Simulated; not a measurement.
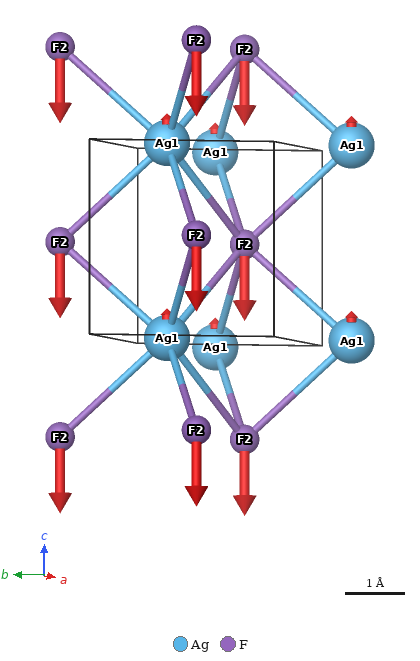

One vibrational mode of solid AgF (a generated structure) at the zone centre. The red arrows are the displacements of the atoms (eigenvector over the root of the mass), of arbitrary overall length and sign. A ball-and-stick model of the cell of the calculation, seen from a free direction.

These are results of an electronic-structure code, DFT PBE, scalar-relativistic, plane waves, PAW, not measurements. Settings: plane-wave cutoff 420 eV; k-point mesh 18 × 18 × 16; occupations fermi dirac; smearing width 0.15 eV; no spin polarisation.

The frequencies depend somewhat on the k-mesh and the smearing.

Question: What mode is this, and where does it lie in the spectrum?

Answer: This is the A₂″ mode at 208 cm⁻¹, the highest optical level, infrared-active by symmetry. The F sublattice moves against the Ag sublattice, along c; the kinetic energy is shared as F 85 %, Ag 15 %. The crystal is a metal, so free carriers screen the infrared response.

The PBE phonon run behind this took 2.5 min (wall time) on one thread of Arm Neoverse V2, with a peak memory of 1.2 GiB. The command was `dft run input.yaml --threads 1 --pin off --max-ram 2048MiB --backend cpu --events-out ev --progress --plain --runs-dir out`. The host was shared with other jobs. The program was a development build.
